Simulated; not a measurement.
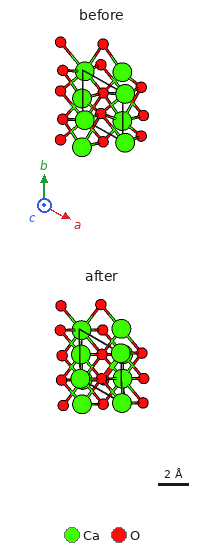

The structure of solid CaO (a generated structure, set up in P1) (coarse preliminary run) before (top) and after (bottom) a relaxation, at one scale.

Style: ball-and-stick. Shown: the cell of the calculation, reduced to other axes, along the c axis. Lengths and directions refer to the drawn axes.

Level of theory: DFT PBE, scalar-relativistic, plane waves, PAW.

Input file:
```yaml
crystal:
  lattice:
    - [-2.3406362921, 0.0796633037, -2.3913106276]
    - [-2.3229807312, -2.2994313069, 0.0620077428]
    - [-4.920468398, 2.5119304996, 2.5508431376]
  atoms:
    - { symbol: Ca, position: [0.9997883266, 1.0159854597, 0.0377842621] }
    - { symbol: Ca, position: [0.5873168934, 0.491543061, 0.4933268406] }
    - { symbol: O, position: [0.233069636, 0.2625845379, 0.2454798288] }
    - { symbol: O, position: [0.6798251439, 0.7298869414, 0.7234090686] }
basis:
  ecutwfc: 420
kpoints:
  mp_grid: { grid: [6, 6, 6] }
hamiltonian:
  xc: pbe
scf:
  occupations: { method: gaussian, width: 0.1 }
  lower_state_search: "off"
output:
  forces: true
  stress: true
  eigenvalues: true
relax:
  adjacent_minimum: "off"
  f_tol: 0.025
  max_steps: 60
  cell: { stress_tol: 0.25 }
```

Launched with:
```bash
dft run input.yaml --threads 1 --pin off --max-ram 2560MiB --backend cpu --events-out ev --progress --plain --runs-dir out
```

> Describe what moved and what it gained.

The largest move relative to the cell is that of O4, 0.36 Å along [2 −3 1]. By element the largest moves are O 0.36 Å, Ca 0.28 Å. Cell: a 3.269 → 3.415 Å (+4.5 %), b 3.347 → 3.416 Å (+2.0 %), c 6.008 → 5.917 Å (−1.5 %), α 91.5° → 90.0°, β 104.4° → 106.8°, γ 117.8° → 120.0°. Volume +1.5 %. Among the contacts that change: Ca1–O4 2.965 → 2.415 Å, Ca2–O4 1.940 → 2.415 Å, Ca2–O4 (another image) 2.807 → 2.415 Å, Ca1–Ca2 3.790 → 3.416 Å. Among the angles between lasting bonds that change: Ca1–O4–Ca2 154.1° → 180.0°, Ca1–O4–Ca2 115.5° → 90.0°, Ca1–O4–Ca2 156.6° → 180.0°. The space group (tolerance 0.01 Å) goes from P1 (No. 1) to Fm-3m (No. 225). After 4 accepted moves (6 points after the start) the energy has fallen by 302 meV per atom. The largest force component goes from 3.7 to 0.00037 eV/Å. Pressure: 11.50 GPa at the start and 0.02 GPa at the end. At 2 points the geometry stayed and the basis and grid were re-selected for the new cell (energy shift of 1.5 meV per atom at most each time). The run took 66 s on 1 thread of Arm Neoverse V2 (shared host), peak memory 0.41 GiB.
